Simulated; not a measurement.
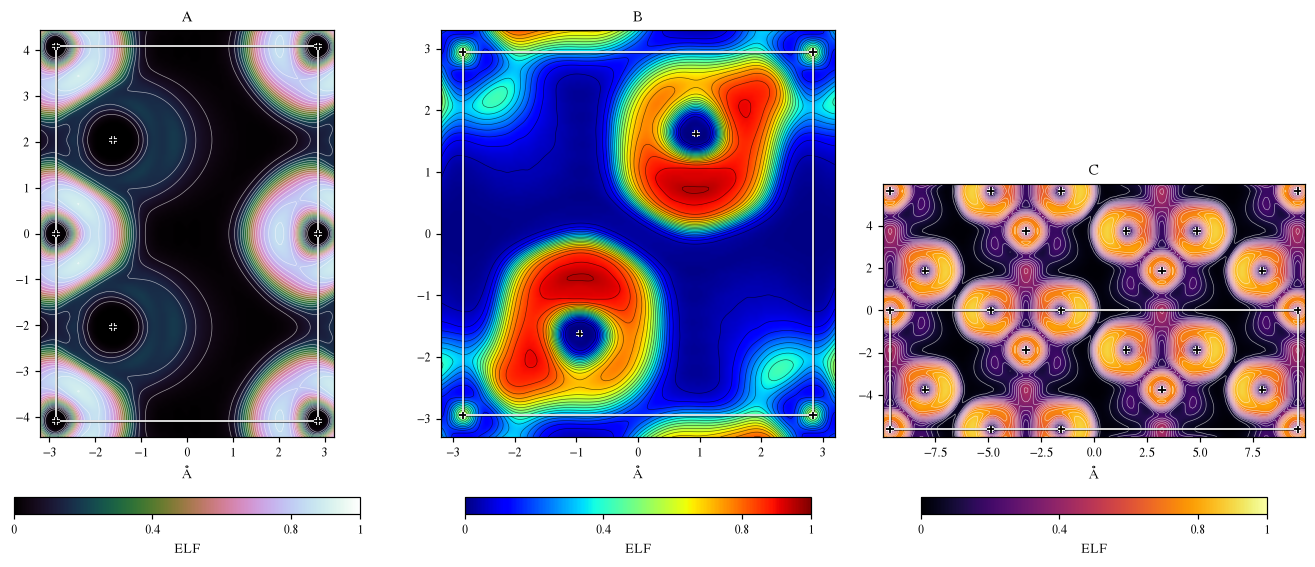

The ELF of 3 systems, each on a plane through atoms (crosses mark nuclei in the plane).

Level of theory: DFT, r2SCAN, plane waves, PAW.

System 1: MoSe2, the (110) plane of the conventional cell. Space group R3m; started from the 3R (MoS2) bulk prototype, which need not be the ambient phase; changed on purpose from its base cell (hydrostatic strain -1.8%); computed pressure about 5 GPa in this cell; computed without spin polarisation.

```yaml
crystal:
  lattice:
    - [3.25009, 0.00000, 0.00000]
    - [-1.62504, 2.81466, 0.00000]
    - [0.00000, 0.00000, 19.25442]
  atoms:
    - { symbol: Mo, position: [0.00000, 0.00000, 0.99997] }
    - { symbol: Mo, position: [0.66667, 0.33333, 0.33330] }
    - { symbol: Mo, position: [0.33333, 0.66667, 0.66663] }
    - { symbol: Se, position: [0.33333, 0.66667, 0.08682] }
    - { symbol: Se, position: [0.00000, 0.00000, 0.42016] }
    - { symbol: Se, position: [0.66667, 0.33333, 0.75349] }
    - { symbol: Se, position: [0.00000, 0.00000, 0.24654] }
    - { symbol: Se, position: [0.66667, 0.33333, 0.57988] }
    - { symbol: Se, position: [0.33333, 0.66667, 0.91321] }
```

System 2: SiS2, the (010) plane of the conventional cell. Space group C2/m; started from the 1T (CdI2) bulk prototype, which need not be the ambient phase; changed on purpose from its base cell (uniaxial x strain -3.4%); computed pressure about 4 GPa in this cell.

```yaml
crystal:
  lattice:
    - [0.00000, 5.68310, 0.00000]
    - [-3.16991, 0.00000, 0.00000]
    - [0.00000, 0.00000, 5.89254]
  atoms:
    - { symbol: Si, position: [0.00000, 0.00000, 0.00000] }
    - { symbol: Si, position: [0.50000, 0.50000, 0.00000] }
    - { symbol: S, position: [0.33396, 0.00000, 0.22479] }
    - { symbol: S, position: [0.83396, 0.50000, 0.22479] }
    - { symbol: S, position: [0.16604, 0.50000, 0.77521] }
    - { symbol: S, position: [0.66604, 0.00000, 0.77521] }
```

System 3: Zn2TeS, the (11̄0) plane of the conventional cell. Space group C222; started from the ordered alloy on zincblende lattice prototype, which need not be the ambient phase; changed on purpose from its base cell (shear xy strain +0.4%).

```xyz
8
Lattice="4.0745 -4.0745 0.0000 4.0904 4.0904 0.0000 0.0000 0.0000 5.7243" Properties=species:S:1:pos:R:3 pbc="T T T"
S     0.0000    0.0000    0.0000
S     4.0825    0.0080    0.0000
Zn    4.0785   -2.0333    4.4726
Zn    4.0864    2.0492    4.4726
Te    2.0373   -2.0373    2.8622
Te    2.0452    2.0452    2.8622
Zn    2.0412    0.0040    1.2517
Zn    6.1237    0.0119    1.2517
```

Which map belongs to which system?

Answer. Panel A is system 3, Zn2TeS: the plane holds S and Zn. Zn–S (2.39 Å): the ELF peaks at about 0.90 in the valence shell of S, 0.8 Å from its nucleus, and is about 0.60 at the midpoint. Panel B is system 2, SiS2: the plane holds Si and S. Si–S (2.31 Å): the ELF peaks at about 0.90 between the atoms. Panel C is system 1, MoSe2: the plane holds Mo and Se. Mo–Se (2.51 Å): the ELF is about 0.50 at the midpoint.

Time and hardware: 3 timed runs behind this (r2SCAN single point; inputs of 3 to 4 atoms) took 4.3 to 14 s of wall time each, on 4 threads of Arm Neoverse V2. Launch command: `dft run input.yaml --threads 4 --pin off --max-ram 3686MiB --backend cpu --events-out ev --progress --plain --runs-dir out`. The hosts were shared, and the program was a development build.
